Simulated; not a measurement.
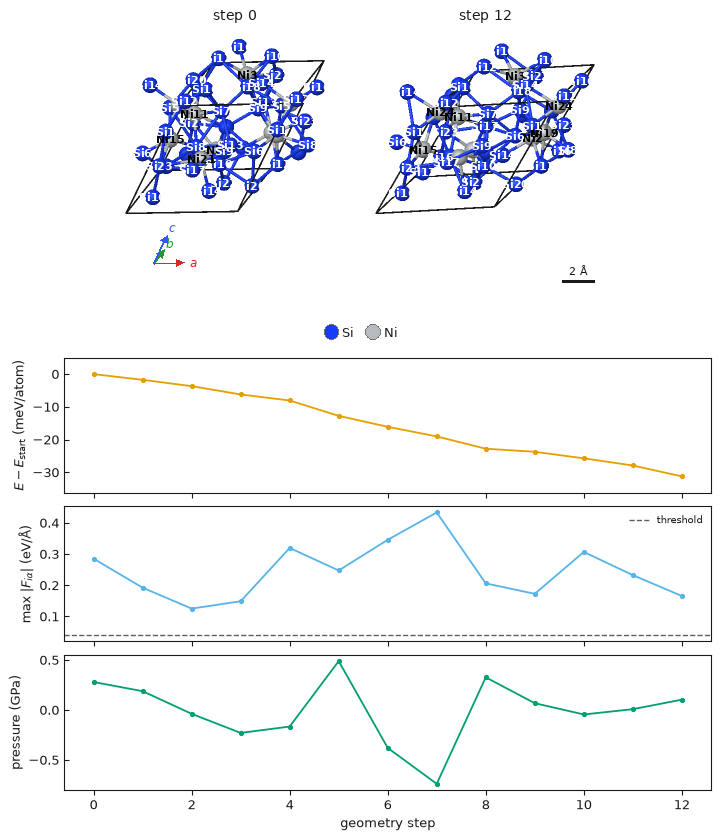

First and last geometry of a relaxation of solid Si2Ni (a generated structure, set up in P1) (coarse preliminary run), with the history of the run. Style: ball-and-stick. Shown: the cell of the calculation, reduced to other axes, from a free direction. Lengths and directions refer to the drawn axes.

Case: Ni and Si exchanged on 5 pairs of sites drawn at random in a supercell of the crystal, relaxed further on a centred mesh.

Method: DFT PBEsol, scalar-relativistic, plane waves, PAW. Settings: plane-wave cutoff 420 eV; k-point mesh 4 × 3 × 3; occupations gaussian; smearing width 0.1 eV; no spin polarisation; cell and atoms relaxed; force threshold 0.04 eV/Å; at most 25 steps.

Q: Did the run converge, and what did it change?

A: The run was cut off at its time limit before the relaxation converged, so the last structure is only a point on the way. The energy falls by 31.2 meV per atom in 12 geometry steps. Largest force component: 0.29 eV/Å at the start, 0.17 eV/Å at the end. Pressure: 0.28 GPa at the start and 0.10 GPa at the end. Si6 moves most relative to the cell: 1.01 Å roughly along [−2 2 3]. By element the largest moves are Si 1.01 Å, Ni 0.57 Å. Cell: a 7.270 → 7.715 Å (+6.1 %), b 7.573 → 7.337 Å (−3.1 %), c 7.730 → 7.907 Å (+2.3 %), α 65.2° → 68.8°, β 63.7° → 58.2°, γ 64.9° → 61.5°. Volume −0.1 %. Among the contacts that change: Si6–Si18 4.184 → 2.914 Å, Ni19–Si23 3.582 → 2.343 Å, Si6–Si23 2.777 → 3.753 Å, Ni21–Si23 2.810 → 3.733 Å. New near contacts form, among them: Ni19–Si23 (3.58 → 2.34 Å). Among the angles between lasting bonds that change: Ni11–Si1–Ni24 162.5° → 115.1°, Ni2–Si13–Si7 177.8° → 134.9°, Ni11–Si8–Ni21 144.1° → 105.8°. The space group stays P1 (No. 1).

Limits of the set-up: an element that often carries a moment was run without spin polarisation.

Timing: the PBEsol cell relaxation behind this (24 atoms in its input) was stopped at its time limit after 8.3 min of wall time on 4 threads of Intel Xeon Platinum 8259CL (Skylake/Cascade Lake), with a peak memory of 1.6 GiB. Launch command: `dft run input.yaml --threads 4 --pin off --max-ram 9216MiB --backend cpu --events-out ev --progress --plain --runs-dir out`. The host was shared, and the program was a development build.
